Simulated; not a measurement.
System: Ni.

How it was computed, with an electronic-structure code: a formula put on the sites of a structure type, uncorrected energy per atom over the elements' standard states (H N O F Cl as gases), plane-wave PAW DFT, cell and atoms relaxed at 0 K and 0 GPa, spin start parallel or as listed, metals to 4 meV/atom. Level: r2SCAN, collinear spin.

- wave cutoff: 500 eV

The names give the starting types; a cell can relax into another structure.

What does the calculation give for the energy above the element's standard state of each starting structure type? The cases: dhcp; grey arsenic (A7); lonsdaleite type.

The lowest is grey arsenic (A7); the next, dhcp, is 0.016 eV/atom higher.

```csv
starting structure type,energy above the element's standard state (eV/atom),volume per atom (Å³),final space group number
dhcp,0.016,10.55,194
grey arsenic (A7),0.000,10.51,225
lonsdaleite type,1.033,14.71,191
```

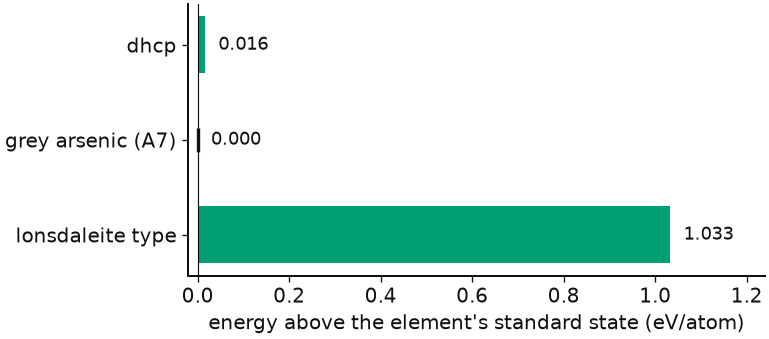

Caveats: state may not be the lowest.

Run times: 3 timed runs behind this (r2SCAN cell relaxation) took 2.4 to 7.6 min of wall time each, on one thread (processor not recorded). The program was a development build.
